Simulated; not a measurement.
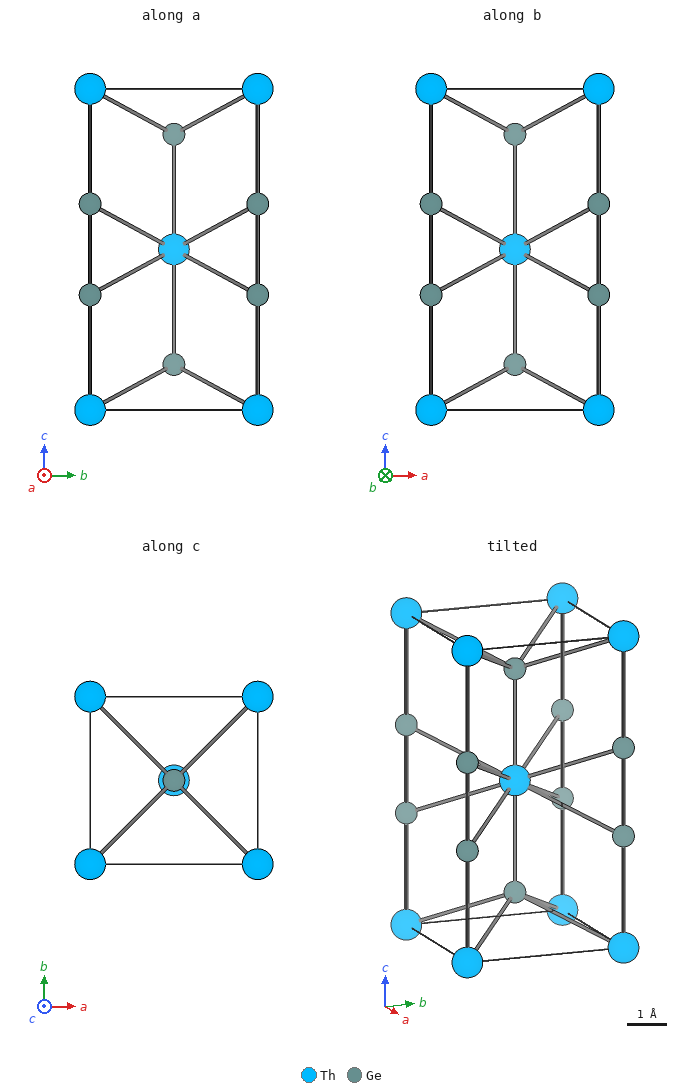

The figure gives a ball-and-stick picture of the atoms, viewed along the a axis, along the b axis, along the c axis and slightly off an axis. One conventional unit cell is framed, with atoms on its boundary repeated.

Lattice parameters: a = 4.3985 Å, b = 4.3985 Å, c = 8.4288 Å, α = 90.000°, β = 90.000°, γ = 90.000°.

Q: Record the structure as a CIF with its space group and independent sites, with free fractional coordinates to two decimals.

A:
```cif
data_structure
_symmetry_space_group_name_H-M 'I 4/m m m'
_symmetry_Int_Tables_number 139
_cell_length_a 4.3985
_cell_length_b 4.3985
_cell_length_c 8.4288
_cell_angle_alpha 90.000
_cell_angle_beta 90.000
_cell_angle_gamma 90.000
_cell_volume 163.07
loop_
_atom_site_label
_atom_site_type_symbol
_atom_site_symmetry_multiplicity
_atom_site_Wyckoff_symbol
_atom_site_fract_x
_atom_site_fract_y
_atom_site_fract_z
_atom_site_occupancy
Th1 Th 2 a 0.00 0.00 0.00 1
Ge1 Ge 4 e 0.00 0.00 0.36 1
```

The cell started as a structure type filled with these elements by a generator (whether the compound takes this form wasn't checked). It was relaxed with the program, DFT PBEsol, scalar-relativistic, plane waves, PAW under a constraint or pressure on the cell, so some stress remains.

At this level of theory the cell isn't at rest (stretched, at -8 GPa), so its distances can differ from those at equilibrium, the more so the softer the solid.

Run time: the PBEsol fixed-volume relaxation behind this (3 atoms in its input) took 14 s of wall time on 4 threads (processor not recorded). Launch command: `dft run input.yaml --threads 4 --pin off --max-ram 4096MiB --backend cpu --events-out ev --progress --plain --runs-dir out`. The program was a development build.
